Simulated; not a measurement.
**ZnSe: density, localisation and related maps**

```
CELL_PARAMETERS angstrom
3.79979 0.00000 0.00000
0.00000 6.92782 0.00000
0.00000 0.00000 6.56950
ATOMIC_POSITIONS crystal
Zn 0.00000 0.33325 0.00305
Zn 0.50000 0.83325 0.00305
Zn 0.50000 0.16675 0.50305
Zn 0.00000 0.66675 0.50305
Se 0.00000 0.34038 0.37195
Se 0.50000 0.84038 0.37195
Se 0.50000 0.15962 0.87195
Se 0.00000 0.65962 0.87195
```

Space group Cmc2₁; started from the wurtzite prototype, which need not be the ambient phase; changed on purpose from its base cell (uniaxial x strain -5.0%); computed pressure about 6 GPa in this cell.

Theory: DFT, PBE, plane waves, PAW.

Core electrons are frozen (PAW), and the valence fields are smoothed inside the atomic spheres.

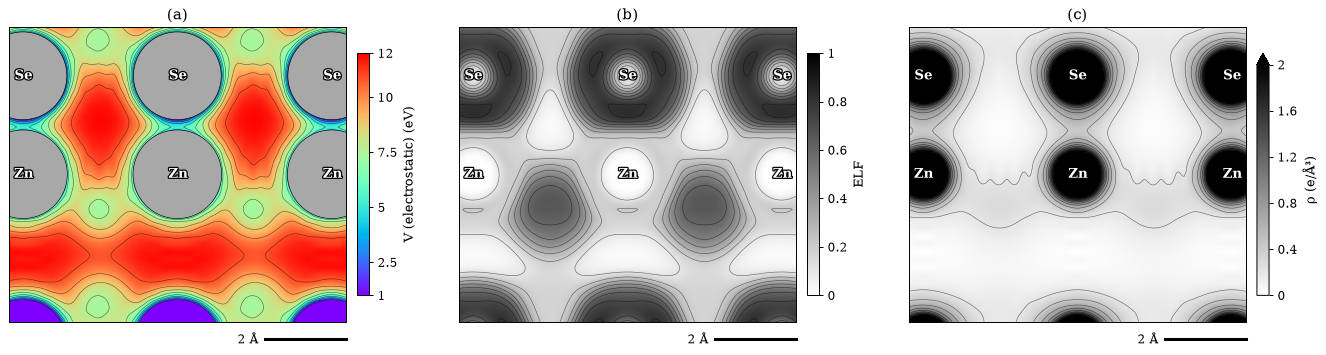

Figure 1. (a) electrostatic potential energy of an electron; (b) electron localisation function; (c) valence pseudo-density on the (010) plane of the conventional cell. Grey discs cover the atomic cores in the potential map.

### Read the bonding off the picture.

The section cuts through Zn and Se sites. Zn–Se (2.42 Å): ρ at the midpoint is about 0.49 e/Å³, with its minimum of 0.43 e/Å³ about 1.1 Å from Zn; the ELF is about 0.60 at the midpoint. The density dies away to nearly zero in the voids. Outside the cores the potential energy rises away from the atoms and is highest about 2.2 Å from the nearest atoms; its zero is arbitrary.

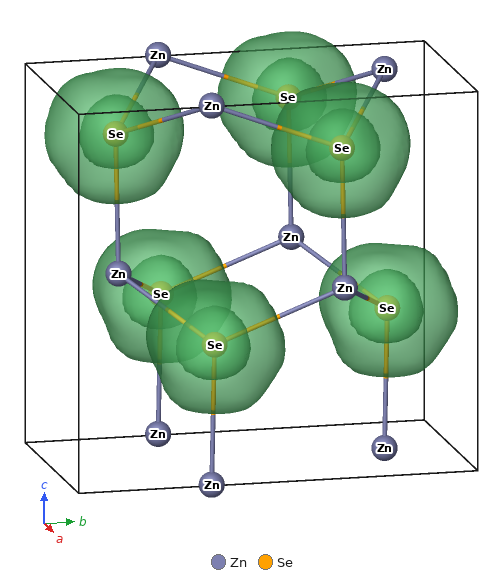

Figure 2. Isosurface of the ELF at 0.7 (green), seen slightly off an axis. Only the valence region is drawn (cores and ρ < 0.01 e/Å³ removed). Sticks mark near contacts.

### Where are the electrons localised?

The surface consists of four regions wrapped around Se (the valence shell of each), counted in one cell of 8 atoms. Regions shared between cells count once. Profiles from the grid: Zn–Se (2.41 Å): the ELF is about 0.60 at the midpoint.

### Does the calculation make it a metal, or give it a gap?

It is gapped, with a Kohn–Sham gap of 1.3 eV on the k-point mesh (the band edges may lie off the mesh, which would make the gap smaller).

The PBE single point behind this (4 atoms in its input) took 18 s (wall time) on 2 threads of Intel Xeon Platinum 8259CL (Skylake/Cascade Lake). The command was `dft run input.yaml --threads 2 --pin off --max-ram 2211MiB --backend cpu --events-out ev --progress --plain --runs-dir out`. The host was shared, so the time is rough. The program was a development build.
